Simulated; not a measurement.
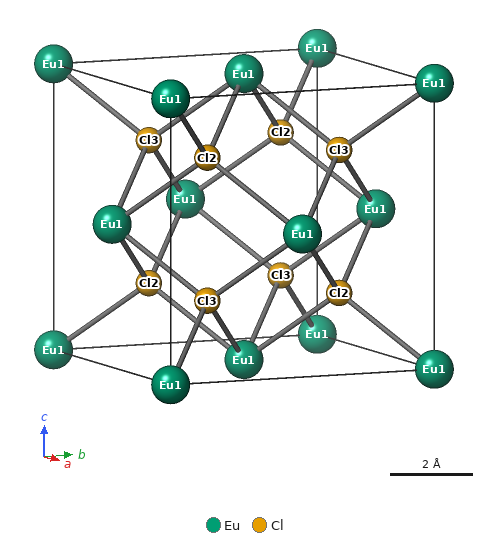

Figure 1. The input geometry of the first run (ball-and-stick view of the cell 4 times as large as that of the calculation, set on its symmetry axes, seen slightly off an axis; atoms are numbered from 1 in the order of the input). An atom can appear more than once, as a periodic image. Near neighbours in the periodic cell (some may lie outside the picture): Eu has 8 Cl at 3.06 Å; Cl has 4 Eu at 3.06 Å.

## What a change does: single-point calculation on EuCl₂

System: EuCl₂ (Fm-3m, 3 atoms in the cell).
Method of the first run: DFT PBE, scalar-relativistic, plane waves, PAW, spin-polarised.

The structure was built on a prototype by a generator; it need not be a known phase. Text and figures count atoms from 1; the logs count them from 0 in places.

## Input, the first run
```yaml
crystal:
  lattice:
    - [0.0, 3.5367270786, 3.5367270786]
    - [3.5367270786, 0.0, 3.5367270786]
    - [3.5367270786, 3.5367270786, 0.0]
  atoms:
    - { symbol: Eu, position: [0.0, 0.0, 0.0], spin: 7.59 }
    - { symbol: Cl, position: [0.25, 0.25, 0.25] }
    - { symbol: Cl, position: [0.75, 0.75, 0.75] }
basis:
  ecutwfc: 420
  ecutrho_ratio: 4
kpoints:
  mp_grid: { grid: [8, 8, 8] }
hamiltonian:
  xc: pbe
scf:
  occupations: { method: gaussian, width: 0.05 }
output:
  forces: true
  stress: true
  eigenvalues: true
  populations: true
magnetization:
  spin_polarized: true
```

Launched with:
```bash
dft run input.yaml --threads 2 --pin off --max-ram 2662MiB --backend cpu --events-out ev --progress --plain --runs-dir out
```

Hardware: 2 threads of Arm Neoverse V2, 24 GiB of memory available, shared host.

## Output, shortened to warnings, some set-up lines, iterations and results (the first run)
```
Warning: where an SCF of this run starts from atoms to list the orders of its open shells, Eu (site 0, from 0) starts with 6.32 μB on its 4f shell and 0.68 μB on its 5d shell, in the place of the 7.59 μB that the deck gives it: its open shells can hold no more by Hund's first rule. To start from spheres of the given moment, type scf.initial_density.shell_occupations: []
Basis set: ecut = 420 eV, 1759 PW (Γ), exchange–correlation on 72×72×72 points (8 copies of the dense FFT grid, shifted against one another)
Symmetry: 48 space group operations
k-points: 29 of 512
Initial density: superposition of atomic densities (chi_scale 0.1, normalization cell)
[...]
SCF iter   1: F=—  HF=-10930.478232 eV  |F-HF|=—  |Δ(HF+E_count)|=         —  Δρ=4.68e-2 (↑4.68e-2 ↓1.82e-2)  dr2=1.56e0  dr2_m=6.70e-1  M=6.997 μB ∫|m|=7.075 μB  β_m=0.30  …
SCF iter   2: F=—  HF=-10930.998202 eV  |F-HF|=—  |Δ(HF+E_count)|=   5.20e-1  Δρ=3.04e-2 (↑3.04e-2 ↓1.30e-2)  dr2=7.52e-1  dr2_m=2.90e-1  M=6.998 μB ∫|m|=7.073 μB  β_m=0.51  …
SCF iter   3: F=—  HF=-10931.928828 eV  |F-HF|=—  |Δ(HF+E_count)|=   9.31e-1  Δρ=1.81e-2 (↑1.81e-2 ↓4.34e-3)  dr2=3.18e-1  dr2_m=7.37e-2  M=7.000 μB ∫|m|=7.094 μB  β_m=0.69  …
SCF iter   4: F=—  HF=-10932.619393 eV  |F-HF|=—  |Δ(HF+E_count)|=   6.91e-1  Δρ=3.12e-3 (↑3.12e-3 ↓3.05e-3)  dr2=6.15e-2  dr2_m=2.45e-3  M=7.000 μB ∫|m|=7.084 μB  β_m=0.84  …
SCF iter   5: F=—  HF=-10932.620005 eV  |F-HF|=—  |Δ(HF+E_count)|=   6.12e-4  Δρ=1.30e-3 (↑1.28e-3 ↓1.30e-3)  dr2=1.94e-2  dr2_m=1.39e-5  M=7.000 μB ∫|m|=7.073 μB  β_m=0.92  …
SCF iter   6: F=—  HF=-10932.624382 eV  |F-HF|=—  |Δ(HF+E_count)|=   4.38e-3  Δρ=8.69e-4 (↑8.69e-4 ↓5.21e-4)  dr2=3.42e-3  dr2_m=1.43e-4  M=7.000 μB ∫|m|=7.071 μB  β_m=0.96  …
SCF iter   7: F=—  HF=-10932.628413 eV  |F-HF|=—  |Δ(HF+E_count)|=   4.03e-3  Δρ=7.27e-4 (↑7.27e-4 ↓2.05e-4)  dr2=5.70e-4  dr2_m=1.19e-4  M=7.000 μB ∫|m|=7.069 μB  β_m=0.98  …
SCF iter   8: F=—  HF=-10932.629851 eV  |F-HF|=—  |Δ(HF+E_count)|=   1.44e-3  Δρ=9.72e-5 (↑9.72e-5 ↓6.35e-5)  dr2=2.44e-5  dr2_m=1.73e-6  M=7.000 μB ∫|m|=7.070 μB  β_m=0.99  …
SCF iter   9: F=—  HF=-10932.626661 eV  |F-HF|=—  |Δ(HF+E_count)|=   3.19e-3  Δρ=2.95e-5 (↑2.95e-5 ↓1.72e-5)  dr2=2.01e-6  dr2_m=8.68e-8  M=7.000 μB ∫|m|=7.070 μB  β_m=1.00  …
SCF iter  10: F=—  HF=-10932.626672 eV  |F-HF|=—  |Δ(HF+E_count)|=   1.11e-5  Δρ=2.46e-5 (↑2.46e-5 ↓4.30e-6)  dr2=4.46e-7  dr2_m=1.28e-7  M=7.000 μB ∫|m|=7.070 μB  β_m=1.00  …
SCF iter  11: F=—  HF=-10932.626673 eV  |F-HF|=—  |Δ(HF+E_count)|=   1.23e-6  Δρ=3.03e-6 (↑3.03e-6 ↓1.15e-6)  dr2=7.88e-9  dr2_m=2.04e-9  M=7.000 μB ∫|m|=7.070 μB  β_m=0.98  …
SCF iter  12: F=-10932.626673 eV  HF=-10932.626673 eV  |F-HF|=4.61e-9  |Δ(HF+E_count)|=   8.10e-8  Δρ=9.78e-7 (↑9.78e-7 ↓3.10e-7)  dr2=8.03e-10  dr2_m=1.86e-10  M=7.000 μB …
SCF 1 converged in 12 iterations: F = -10932.626673 eV  dr2 = 8.03e-10
SCF converged after 12 iterations
Magnetization: 7.0000 μB (19.0000 up, 12.0000 down)
Absolute magnetization: 7.0700 μB (∫|ρ↑−ρ↓|, with the PAW one-centre terms)
Spin contamination: 0.0062 ħ² per cell (⟨S²⟩ above its minimum at these occupations)
Per-site moments (μB) at R_I (Å): [(6.893165720452274, 1.2634443922319682), (-0.012293216579464685, 1.2634443922319682), (-0.012293216579464456, 1.2634443922319682)]
Free energy (F): -10932.626673 eV
Harris-Foulkes:  -10932.626673 eV  (|F-HF|=4.61e-9)
Internal energy: -10932.626673 eV  (E = F + TS)
E sigma→0 (E₀):  -10932.626673 eV
Fermi energy:    8.095345 eV
--- Per-component energies (eV) ---
  E_band       = -90.729665
  E_kinetic    = 669.615643
  E_local      = -2842.711668  (includes V_loc(G=0)·N_el)
  E_nonlocal   = 541.362389
  E_hartree    = 1105.179350
  E_xc         = -390.354250
  E_vxc        = -445.421522  (∫ρ·V_xc dr)
  E_paw        = -7712.434987  (= ΣΔE_a)
  E_vpaw       = -223.932206  (= ΣTr[D̂ρ^β])
  E_aug_tail   = 0.000181  (compensation charges beyond the density's cutoff)
  E_ewald      = -2303.283330
  E_smearing   = -0.000000  (= −TS)
  E_closure    = 0.000000  (closes the sum)
  Σ components = -10932.626673   (vs F -10932.626673, Δ=0.00e0)
--- Forces (eV/Å), atoms counted from 1 ---
  atom   1  Eu    -0.00000000     0.00000000    -0.00000000
  atom   2  Cl     0.00000000     0.00000000     0.00000000
  atom   3  Cl    -0.00000000     0.00000000     0.00000000
  max |Σ_I F_I| component: 2.89e-18 eV/Å
--- Stress (GPa, compression-positive) ---
       -1.118532      -0.000000      -0.000000
       -0.000000      -1.118532      -0.000000
        0.000000      -0.000000      -1.118532
  P = ⅓ Tr σ = -1.1185 GPa (-11.185 kbar)
--- Löwdin populations: 3 sites ---
  site symbol       q [e]    m [muB]
     0     Eu     16.3780     7.0231
     1     Cl      7.2870    -0.0163
     2     Cl      7.2870    -0.0163
  spilling = 0.001551 (of n_electrons = 31.000000)
```

For the second run the input was changed thus:
```diff
-    - [0.0, 3.5367270786, 3.5367270786]
-    - [3.5367270786, 0.0, 3.5367270786]
-    - [3.5367270786, 3.5367270786, 0.0]
+    - [0.0, 3.5476788401, 3.5476788401]
+    - [3.5476788401, 0.0, 3.5476788401]
+    - [3.5476788401, 3.5476788401, 0.0]
-    - { symbol: Eu, position: [0.0, 0.0, 0.0], spin: 7.59 }
+    - { symbol: Eu, position: [0.0, 0.0, 0.0], spin: 7.0 }
```

How does the second run compare with the first run?

With the same functional and potentials, the second run lies 2.2 meV per atom higher. The pressure goes from −1.12 to −1.38 GPa. The volume per atom goes from 29.49 to 29.77 Å³. The SCF takes 13 iterations against 12. The plane waves at Γ go from 1759 to 1807.

## Output, shortened to warnings, some set-up lines, iterations and results (the second run)
```
Basis set: ecut = 420 eV, 1807 PW (Γ), exchange–correlation on 72×72×72 points (8 copies of the dense FFT grid, shifted against one another)
Symmetry: 48 space group operations
k-points: 29 of 512
Initial density: superposition of atomic densities (chi_scale 0.1, normalization cell)
[...]
SCF iter   1: F=—  HF=-10930.458348 eV  |F-HF|=—  |Δ(HF+E_count)|=         —  Δρ=4.68e-2 (↑4.68e-2 ↓1.81e-2)  dr2=1.58e0  dr2_m=6.74e-1  M=6.996 μB ∫|m|=7.072 μB  β_m=0.30  …
SCF iter   2: F=—  HF=-10930.979066 eV  |F-HF|=—  |Δ(HF+E_count)|=   5.21e-1  Δρ=3.05e-2 (↑3.05e-2 ↓1.29e-2)  dr2=7.63e-1  dr2_m=2.94e-1  M=6.996 μB ∫|m|=7.071 μB  β_m=0.51  …
SCF iter   3: F=—  HF=-10931.921603 eV  |F-HF|=—  |Δ(HF+E_count)|=   9.43e-1  Δρ=1.80e-2 (↑1.80e-2 ↓4.29e-3)  dr2=3.16e-1  dr2_m=7.32e-2  M=7.000 μB ∫|m|=7.094 μB  β_m=0.69  …
SCF iter   4: F=—  HF=-10932.612664 eV  |F-HF|=—  |Δ(HF+E_count)|=   6.91e-1  Δρ=3.15e-3 (↑3.15e-3 ↓3.02e-3)  dr2=6.10e-2  dr2_m=2.55e-3  M=7.000 μB ∫|m|=7.086 μB  β_m=0.84  …
SCF iter   5: F=—  HF=-10932.613215 eV  |F-HF|=—  |Δ(HF+E_count)|=   5.51e-4  Δρ=1.29e-3 (↑1.29e-3 ↓1.29e-3)  dr2=1.97e-2  dr2_m=1.45e-5  M=7.000 μB ∫|m|=7.074 μB  β_m=0.92  …
SCF iter   6: F=—  HF=-10932.617913 eV  |F-HF|=—  |Δ(HF+E_count)|=   4.70e-3  Δρ=7.11e-4 (↑7.11e-4 ↓5.05e-4)  dr2=3.26e-3  dr2_m=7.43e-5  M=7.000 μB ∫|m|=7.071 μB  β_m=0.96  …
SCF iter   7: F=—  HF=-10932.621836 eV  |F-HF|=—  |Δ(HF+E_count)|=   3.92e-3  Δρ=5.89e-4 (↑5.89e-4 ↓2.00e-4)  dr2=4.54e-4  dr2_m=7.70e-5  M=7.000 μB ∫|m|=7.070 μB  β_m=0.98  …
SCF iter   8: F=—  HF=-10932.623130 eV  |F-HF|=—  |Δ(HF+E_count)|=   1.29e-3  Δρ=8.63e-5 (↑8.63e-5 ↓5.88e-5)  dr2=2.08e-5  dr2_m=1.04e-6  M=7.000 μB ∫|m|=7.070 μB  β_m=0.99  …
SCF iter   9: F=—  HF=-10932.620201 eV  |F-HF|=—  |Δ(HF+E_count)|=   2.93e-3  Δρ=4.56e-5 (↑4.56e-5 ↓1.54e-5)  dr2=2.59e-6  dr2_m=3.36e-7  M=7.000 μB ∫|m|=7.070 μB  β_m=1.00  …
SCF iter  10: F=—  HF=-10932.620210 eV  |F-HF|=—  |Δ(HF+E_count)|=   9.42e-6  Δρ=2.88e-5 (↑2.88e-5 ↓4.07e-6)  dr2=6.17e-7  dr2_m=1.70e-7  M=7.000 μB ∫|m|=7.070 μB  β_m=1.00  …
SCF iter  11: F=—  HF=-10932.620212 eV  |F-HF|=—  |Δ(HF+E_count)|=   1.17e-6  Δρ=8.84e-6 (↑8.84e-6 ↓1.55e-6)  dr2=5.35e-8  dr2_m=1.70e-8  M=7.000 μB ∫|m|=7.070 μB  β_m=1.00  …
SCF iter  12: F=-10932.620212 eV  HF=-10932.620212 eV  |F-HF|=3.06e-9  |Δ(HF+E_count)|=   2.05e-7  Δρ=2.13e-6 (↑2.13e-6 ↓3.83e-7)  dr2=3.24e-9  dr2_m=9.17e-10  M=7.000 μB …
SCF iter  13: F=-10932.620212 eV  HF=-10932.620212 eV  |F-HF|=1.00e-10  |Δ(HF+E_count)|=   5.61e-9  Δρ=9.34e-8 (↑9.34e-8 ↓5.48e-8)  dr2=1.31e-11  dr2_m=1.87e-12  M=7.000 μB …
SCF 1 converged in 13 iterations: F = -10932.620212 eV  dr2 = 1.31e-11
SCF converged after 13 iterations
an eigenvalue changed by more than its tolerance at an iteration that met the thresholds in force, so the SCF went on 1 time: the last check found none over its tolerance
Magnetization: 7.0000 μB (19.0000 up, 12.0000 down)
Absolute magnetization: 7.0702 μB (∫|ρ↑−ρ↓|, with the PAW one-centre terms)
Spin contamination: 0.0061 ħ² per cell (⟨S²⟩ above its minimum at these occupations)
Per-site moments (μB) at R_I (Å): [(6.895749795443729, 1.2673567499979834), (-0.012472451557869144, 1.2673567499979836), (-0.012472451557868724, 1.2673567499979834)]
Free energy (F): -10932.620212 eV
Harris-Foulkes:  -10932.620212 eV  (|F-HF|=1.00e-10)
Internal energy: -10932.620212 eV  (E = F + TS)
E sigma→0 (E₀):  -10932.620212 eV
Fermi energy:    7.972524 eV
--- Per-component energies (eV) ---
  E_band       = -93.672333
  E_kinetic    = 669.267856
  E_local      = -2853.809199  (includes V_loc(G=0)·N_el)
  E_nonlocal   = 541.488246
  E_hartree    = 1109.313251
  E_xc         = -390.212916
  E_vxc        = -445.229347  (∫ρ·V_xc dr)
  E_paw        = -7712.494586  (= ΣΔE_a)
  E_vpaw       = -224.016531  (= ΣTr[D̂ρ^β])
  E_aug_tail   = 0.000180  (compensation charges beyond the density's cutoff)
  E_ewald      = -2296.173045
  E_smearing   = -0.000000  (= −TS)
  E_closure    = 0.000000  (closes the sum)
  Σ components = -10932.620212   (vs F -10932.620212, Δ=0.00e0)
--- Forces (eV/Å), atoms counted from 1 ---
  atom   1  Eu    -0.00000000     0.00000000     0.00000000
  atom   2  Cl    -0.00000000     0.00000000    -0.00000000
  atom   3  Cl     0.00000000     0.00000000    -0.00000000
  max |Σ_I F_I| component: 2.31e-18 eV/Å
--- Stress (GPa, compression-positive) ---
       -1.384876      -0.000000       0.000000
       -0.000000      -1.384876       0.000000
       -0.000000      -0.000000      -1.384876
  P = ⅓ Tr σ = -1.3849 GPa (-13.849 kbar)
--- Löwdin populations: 3 sites ---
  site symbol       q [e]    m [muB]
     0     Eu     16.3670     7.0235
     1     Cl      7.2925    -0.0164
     2     Cl      7.2925    -0.0164
  spilling = 0.001553 (of n_electrons = 31.000000)
```

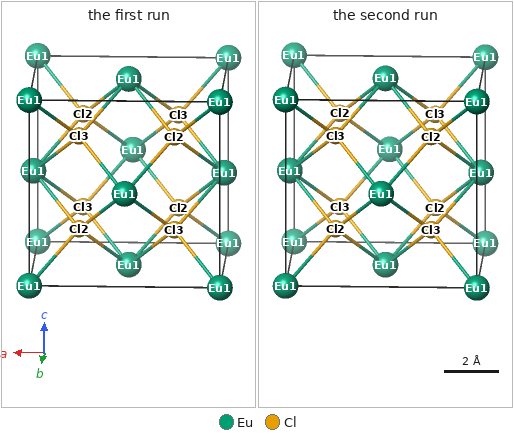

Figure 2. The two input geometries at one scale (ball-and-stick view of the cell 4 times as large as that of the calculation, set on its symmetry axes, seen at an oblique angle). No atom moves by more than 0.005 Å relative to the cell. The drawn cell changes as follows: a = b = c 7.073 → 7.095 Å (+0.3 %); the volume changes by +0.9 %. Among the contacts that change: Eu1–Cl2 3.063 → 3.072 Å.

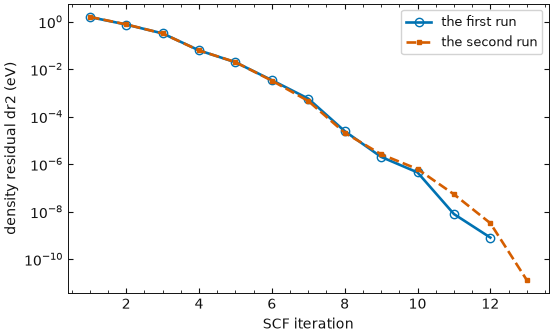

Figure 3. Convergence of the two runs: density residual dr2 against the SCF iteration. The first run takes 12 iterations in all, and the second run takes 13.

## The two runs side by side

| quantity | the first run | the second run |
| --- | --- | --- |
| outcome | converged | converged |
| free energy per atom (eV) | −3644.2089 | −3644.2067 |
| gap on the mesh (eV) | 1.15 | 1.14 |
| net moment of the cell (μB) | 7.00 | 7.00 |
| absolute moment of the cell (μB) | 7.07 | 7.07 |
| pressure (GPa) | −1.12 | −1.38 |
| volume per atom (Å³) | 29.49 | 29.77 |
| largest force (eV/Å) | 0.000 | 0.000 |
| SCF iterations | 12 | 13 |
| irreducible k-points | 29 | 29 |
| plane waves at Γ | 1759 | 1807 |
| wall time (shared host) | 5.6 s | 6.4 s |

For both runs: Semilocal DFT without U tends to delocalise the f electrons of such compounds and to underestimate the gap.
